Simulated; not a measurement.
System: Au.

Computed with an electronic-structure code: a formula put on the sites of a structure type, uncorrected energy per atom over the elements' standard states (H N O F Cl as gases), plane-wave PAW DFT, cell and atoms relaxed at 0 K and 0 GPa, spin start parallel or as listed, metals to 4 meV/atom. Level: PBE, no spin polarisation.

- wave cutoff: 420 eV

The names give the starting types; a cell can relax into another structure.

Predict the energy above the element's standard state of each starting structure type. The cases: diamond type; omega type; samarium (9R).

The lowest is samarium (9R), at 0.005 eV/atom; the next, omega type, is 0.055 eV/atom higher.

```json
{"starting structure type": "diamond type", "energy above the element's standard state (eV/atom)": "0.715", "volume per atom (Å³)": "29.27", "final space group number": "227"}
{"starting structure type": "omega type", "energy above the element's standard state (eV/atom)": "0.060", "volume per atom (Å³)": "18.35", "final space group number": "191"}
{"starting structure type": "samarium (9R)", "energy above the element's standard state (eV/atom)": "0.005", "volume per atom (Å³)": "17.99", "final space group number": "166"}
```

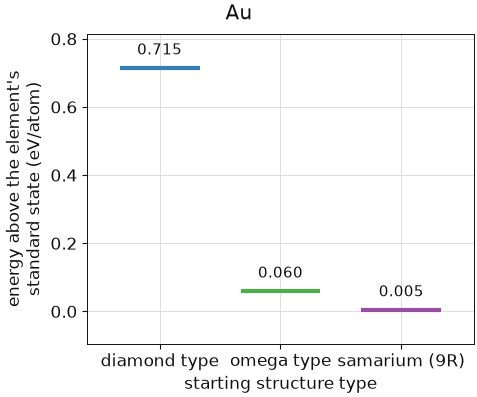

Timing: 3 timed runs behind this (PBE cell relaxation; inputs of 2 to 3 atoms) took 11 s to 1.9 min of wall time each, on one thread (processor not recorded). The program was a development build.
